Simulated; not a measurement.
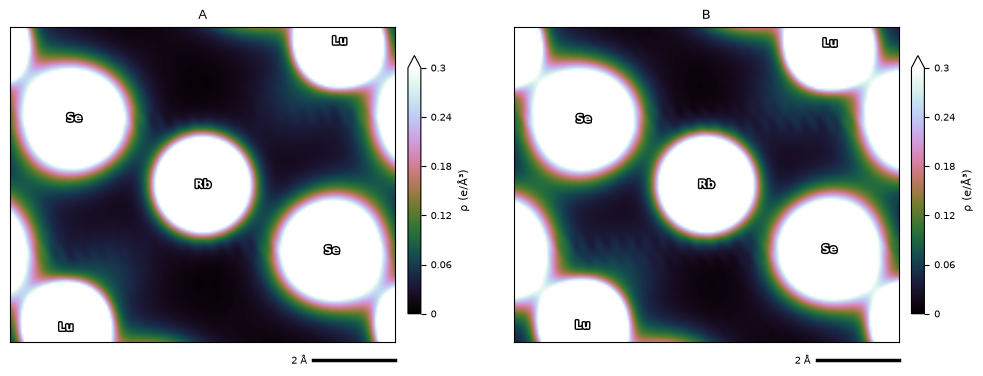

RbLuSe2. The valence pseudo-density of two cells that differ in size and shape, on the (101̄) plane of each (indices in the axes of the calculation cell), at one length scale and on one colour scale; one has 29.1 and the other 31.8 Å³ an atom.

Computed with an electronic-structure code, DFT PBE, scalar-relativistic, plane waves, PAW.

In a PAW calculation such maps are meaningful between the atoms, not at the nuclei.

Which is the denser cell? Describe the effect of the change.

Panel B is the smaller cell, by 8 % in volume. From the larger cell to the smaller, the shortest Rb–Se contact goes from 3.53 to 3.39 Å, and the density at its midpoint from 0.07 to 0.09 e/Å³; the pressure goes from −2.3 to 1.5 GPa.

Timing: of two timed runs behind this (PBE single point), the shorter needed 7.6 s of wall time and the longer 12 s, on 4 threads of Intel Xeon Platinum 8259CL (Skylake/Cascade Lake). Shared hosts; development build.
